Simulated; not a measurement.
# Band-structure calculation of Nb

Nb (P6₃/mmc, 2 atoms in the cell), computed with DFT, PBE, all-electron LAPW, scalar-relativistic, no spin polarisation.

It belongs to a series of runs on one base structure; here: volume scaled by 0.45, LAPW.

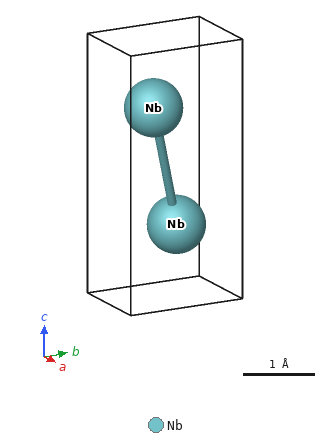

The structure as given in the input (ball-and-stick view of the cell of the calculation, seen slightly off an axis). An atom can appear more than once, as a periodic image. Near neighbours in the periodic cell (some may lie outside the picture): Nb has 12 Nb at 2.28 to 2.29 Å.

### Summary

| quantity | value |
| --- | --- |
| outcome | converged |
| space group (tolerance 0.01 Å) | P6₃/mmc (194) |
| electrons in bands | 62 |
| free energy | −207872.4754 eV |
| Fermi energy | 45.576 eV |
| pressure | 535.76 GPa |
| electronic character | metal |
| largest force (length of the vector) | under 0.001 eV/Å |
| hardware | 1 thread of Arm Neoverse V1, 24 GiB of memory available, shared host |
| wall time | 50 s |
| peak memory | 0.53 GiB |

The cell is under a pressure of 536 GPa at this level, so it is not at its volume of zero pressure.

### Input
```yaml
crystal:
  lattice:
    - [2.2778102278, 0.0, 0.0]
    - [-1.1389051139, 1.9726415223, 0.0]
    - [0.0, 0.0, 3.7388271824]
  atoms:
    - { symbol: Nb, position: [0.3333333333, 0.6666666667, 0.25] }
    - { symbol: Nb, position: [0.6666666667, 0.3333333333, 0.75] }
kpoints:
  mp_grid: { grid: [16, 16, 9] }
  band_path:
    path:
      - [0.0, 0.0, 0.0]
      - [0.5, 0.0, 0.0]
      - [0.3333333333, 0.3333333333, 0.0]
      - [0.0, 0.0, 0.0]
      - [0.0, 0.0, 0.5]
      - [0.5, 0.0, 0.5]
      - [0.3333333333, 0.3333333333, 0.5]
      - [0.0, 0.0, 0.5]
      - [0.5, 0.0, 0.5]
    npoints: 8
scf:
  occupations: { method: fermi_dirac, width: 0.05 }
hamiltonian:
  xc: pbe
  pseudopotentials: { kind: all_electron, lapw: { basis_error: 0.001 } }
output:
  forces: true
  stress: true
  eigenvalues: true
  populations: true
  dos: { projected: true, de: 0.2, e_range: [-14, 8] }
```

Run as:
```bash
dft run input.yaml --threads 1 --pin off --max-ram 2048MiB --backend cpu --events-out ev --progress --plain --runs-dir out
```

### Log
```
Nb: projections on atomic orbitals take those of the free atom 1s2 2s2 2p6 3s2 3p6 3d10 4s2 4p6 4d4 5s1, of charge +0.00 (hamiltonian.pseudopotentials.projection_atoms)
LAPW: plane waves up to 9.551 Å⁻¹, error target 1.0e-3 eV per atom; small_component_spin mean_spin; Nb in spheres of 1.139 Å, 31 of its electrons in bands, Dirac shells [] (how accurate: hamiltonian.pseudopotentials.lapw.basis_error, Limitations)
Engine: dft, aarch64-unknown-linux-gnu
Pseudopotentials: kind: all_electron
Pseudopotential: Nb, LAPW, valence charge 31, lapw/all_electron/scalar/gaussian/Nb, Koelling and Harmon's equation, gaussian nucleus
Functional definition: PBE
  parameter kappa = 0.804
  parameter beta = 0.06672455060314922
  exchange = pbe_x(kappa = kappa, mu = beta*pi^2/3)
  correlation = pbe_c(beta = beta)
Crystal: 2 atoms, lattice volume = 16.800 Å³
Basis set: ecut = 347.5295136923173 eV, 245 PW (Γ), exchange–correlation at level 2
Bands: 38, of which v1, the nominal top of the filled ones, is band 31 counted from 1 (30 counted from 0)
Symmetry: 24 space group operations
Space group: P63/mmc (ITA 194), of the structure as read, at distance tolerance 2.6e-5 Å
k-points: 150 of 2304
Non-local potential: Nb, projectors of the file, none
Initial density: superposition of atomic densities (chi_scale 0.1, normalization cell)
Initial wavefunctions: plane waves of lowest kinetic energy (no species holds an atomic orbital)
Functional: x = pbe(κ = 0.804, μ = 0.2195149727645171), c = pbe(β = 0.06672455060314922)
iter 1 solved again at ethr=5.79e-5 eV; its pass at ethr=1.00e-1 eV (dr2=3.59e-2 eV) is discarded
SCF iter   1: F=—  HF=-207872.627806 eV  |F-HF|=—  |Δ(HF+E_count)|=         —  Δρ=2.44e-2  dr2=3.63e-2  ethr=5.79e-5  ⟨swp⟩=3.1  Hψ=39299  notcnv=0
preconditioner: auto → Kerker (q_TF=auto, 3.392 Å⁻¹)  [metal: Δε(μ)=0.012 eV  Ē_g=26.956 eV  σ=0.050 eV  W_gap=0.06  n_scr=10 (ndim 8)  ℏωp=42.5 eV  f_vac=0.000  D(μ)=1.03/eV (n_scr^D=8)]
SCF iter   2: F=—  HF=-207872.485671 eV  |F-HF|=—  |Δ(HF+E_count)|=   1.42e-1  Δρ=1.23e-2  dr2=1.12e-2  ethr=5.79e-5  ⟨swp⟩=2.0  Hψ=17987  notcnv=0
SCF iter   3: F=—  HF=-207872.475497 eV  |F-HF|=—  |Δ(HF+E_count)|=   1.02e-2  Δρ=5.73e-3  dr2=2.95e-3  ethr=1.81e-5  ⟨swp⟩=2.0  Hψ=17002  notcnv=0
SCF iter   4: F=—  HF=-207872.475349 eV  |F-HF|=—  |Δ(HF+E_count)|=   1.48e-4  Δρ=2.14e-3  dr2=4.76e-4  ethr=4.75e-6  ⟨swp⟩=2.0  Hψ=17002  notcnv=0
iter 5 solved again at ethr=1.76e-8 eV; its pass at ethr=7.67e-7 eV (dr2=1.09e-5 eV) is discarded
SCF iter   5: F=—  HF=-207872.475348 eV  |F-HF|=—  |Δ(HF+E_count)|=   9.64e-7  Δρ=3.36e-4  dr2=1.09e-5  ethr=1.76e-8  ⟨swp⟩=2.0  Hψ=28604  notcnv=0
SCF iter   6: F=—  HF=-207872.475351 eV  |F-HF|=—  |Δ(HF+E_count)|=   3.23e-6  Δρ=7.85e-5  dr2=7.00e-7  ethr=1.76e-8  ⟨swp⟩=2.0  Hψ=17002  notcnv=0
SCF iter   7: F=-207872.475351 eV  HF=-207872.475351 eV  |F-HF|=4.31e-9  |Δ(HF+E_count)|=   5.66e-8  Δρ=1.23e-5  dr2=1.76e-8  ethr=1.13e-9  ⟨swp⟩=2.0  Hψ=17002  notcnv=0
SCF 1 converged in 7 iterations: F = -207872.475351 eV  dr2 = 1.76e-8
```

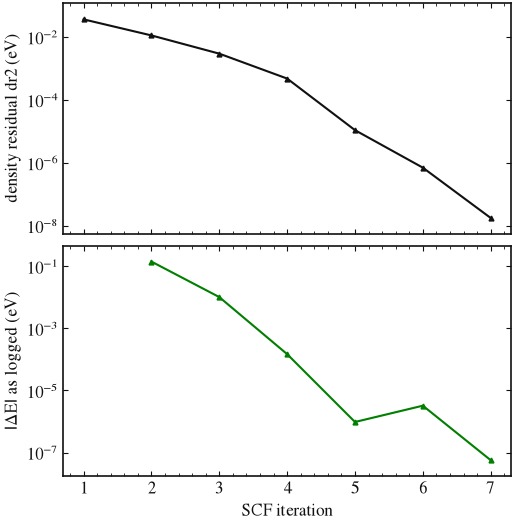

Convergence of the self-consistent field: density residual dr2 and size of the energy change against the SCF iteration. The residual falls at every step.

```
NSCF: frozen V_eff on 65 k-points
SCF converged after 7 iterations
Free energy (F): -207872.475351 eV
Harris-Foulkes:  -207872.475351 eV  (|F-HF|=4.31e-9)
Internal energy: -207872.466895 eV  (E = F + TS)
E sigma→0 (E₀):  -207872.471123 eV
Entropy (-TS):   -0.008456 eV (-4.228 meV/atom)
Fermi energy:    45.575785 eV
--- Per-component energies (eV) ---
  E_band       = -7465.042965
  E_kinetic    = 215226.434058
  E_xc         = -6516.684286
  E_electrostatic = -416582.216668  (all electrons and nuclei)
  E_smearing   = -0.008456  (= −TS)
  E_closure    = 0.000000  (closes the sum)
  E_atoms      = -207871.096246  (free atoms, spherical and without spin; not in F)
  Σ components = -207872.475351   (vs F -207872.475351, Δ=0.00e0)
  Basis errors (estimates in eV, not in F): energy 2.2e-4 per atom: plane waves 2.0e-4 (1.5e-4 summed), levels above the bands 5.5e-94, relativity 5.6e-8, radial functions 1.2e-5, core shells 1.3e-12; eigenvalues (radial functions only) 3.9e-6; not estimated: angular momenta, meshes, grids; target (lapw.basis_error) 1.0e-3; muffin-tin radii Nb 1.139 Å
--- Forces (eV/Å), atoms counted from 1 ---
  atom   1  Nb     0.00000000     0.00000000     0.00000000
  atom   2  Nb     0.00000000    -0.00000000    -0.00000000
  max |Σ_I F_I| component: 7.40e-17 eV/Å
--- Stress (GPa, compression-positive) ---
      535.419537       0.000000       0.000000
        0.000000     535.419537       0.000000
        0.000000       0.000000     536.429434
  P = ⅓ Tr σ = 535.7562 GPa (5357.562 kbar)
--- Band table (eV; the first three rows and the last of 150) ---
  k-point 0: bands = ["-387.8120", "-387.8120", "-295.7041", "-295.7041", "-295.6966", "-295.6966", "-295.6966", "-295.6966", "-145.2442", "-145.2438", "-145.2426", "-145.2426", "-145.2418", "-145.2418", "-145.2372", "-145.2372", "-145.2372", "-145.2372", "-12.4656", "-9.3973", "8.3606", "17.0450", "17.0450", "18.1697", "18.2462", "18.2462", "37.8667", "41.7627", "43.2399", "43.5792", "43.5792", "45.5496", "45.5496", "47.6591", "47.6591", "53.4838", "53.4838", "54.5594"]
  k-point 1: bands = ["-387.8120", "-387.8120", "-295.7041", "-295.7041", "-295.6966", "-295.6966", "-295.6966", "-295.6966", "-145.2442", "-145.2438", "-145.2426", "-145.2426", "-145.2418", "-145.2418", "-145.2372", "-145.2372", "-145.2372", "-145.2372", "-12.3926", "-9.5191", "8.6346", "17.0795", "17.0795", "17.8060", "18.2082", "18.2082", "37.9829", "42.0324", "43.1805", "43.4567", "43.4567", "45.3306", "45.3306", "48.0842", "48.0842", "53.7131", "53.7131", "53.9913"]
  k-point 2: bands = ["-387.8120", "-387.8120", "-295.7041", "-295.7041", "-295.6966", "-295.6966", "-295.6966", "-295.6966", "-145.2442", "-145.2439", "-145.2425", "-145.2425", "-145.2419", "-145.2419", "-145.2372", "-145.2372", "-145.2372", "-145.2372", "-12.1774", "-9.8545", "9.4196", "16.8059", "17.1793", "17.1793", "18.0994", "18.0994", "38.3270", "42.0426", "43.2476", "43.2476", "43.7471", "44.7985", "44.7985", "49.1758", "49.1758", "52.6406", "54.1545", "54.1545"]
  k-point 149: bands = ["-387.8120", "-387.8120", "-295.7041", "-295.7041", "-295.6967", "-295.6967", "-295.6966", "-295.6966", "-145.2436", "-145.2436", "-145.2425", "-145.2423", "-145.2422", "-145.2422", "-145.2366", "-145.2365", "-145.2364", "-145.2364", "-8.5374", "-8.4865", "10.0724", "10.1077", "11.6420", "12.1399", "16.3570", "16.4904", "38.9696", "39.0275", "40.3918", "42.0949", "46.0870", "46.2484", "47.8672", "47.8938", "54.1285", "54.5688", "66.4374", "66.6765"]
--- Löwdin populations: 2 sites ---
  site symbol       q [e]
     0     Nb     40.9499
     1     Nb     40.9499
  spilling = 0.001222 (of n_electrons = 82.000000)
```

### File populations.tsv
```
# site	symbol	l	j	q
# orbitals = lowdin
# n_electrons = 82.000000
# spilling = 0.001222
# projection_atom_Nb: 1s2 2s2 2p6 3s2 3p6 3d10 4s2 4p6 4d4 5s1
0	Nb	0_1S	-	1.999983
0	Nb	0_2S	-	1.999242
0	Nb	0_3S	-	1.986938
0	Nb	0_4S	-	1.809045
0	Nb	0_5S	-	0.357764
0	Nb	1_2P	-	5.999993
0	Nb	1_3P	-	5.998626
0	Nb	1_4P	-	5.775082
0	Nb	2_3D	-	9.999770
0	Nb	2_4D	-	5.023466
1	Nb	0_1S	-	1.999983
1	Nb	0_2S	-	1.999242
1	Nb	0_3S	-	1.986938
1	Nb	0_4S	-	1.809045
1	Nb	0_5S	-	0.357764
1	Nb	1_2P	-	5.999993
1	Nb	1_3P	-	5.998626
1	Nb	1_4P	-	5.775082
1	Nb	2_3D	-	9.999770
1	Nb	2_4D	-	5.023466
```

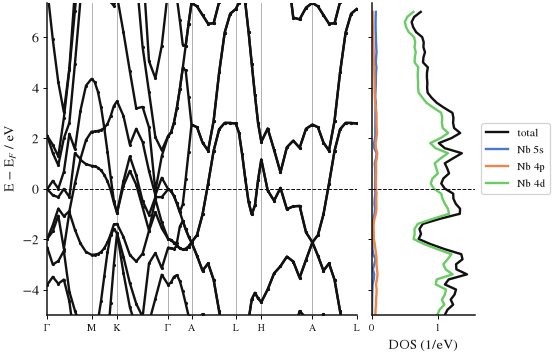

Band structure along Γ–M–K–Γ–A–L–H–A–L and density of states (projected on atomic shells), with energies from the Fermi level. Bands cross the Fermi level: a metal at this level of theory.
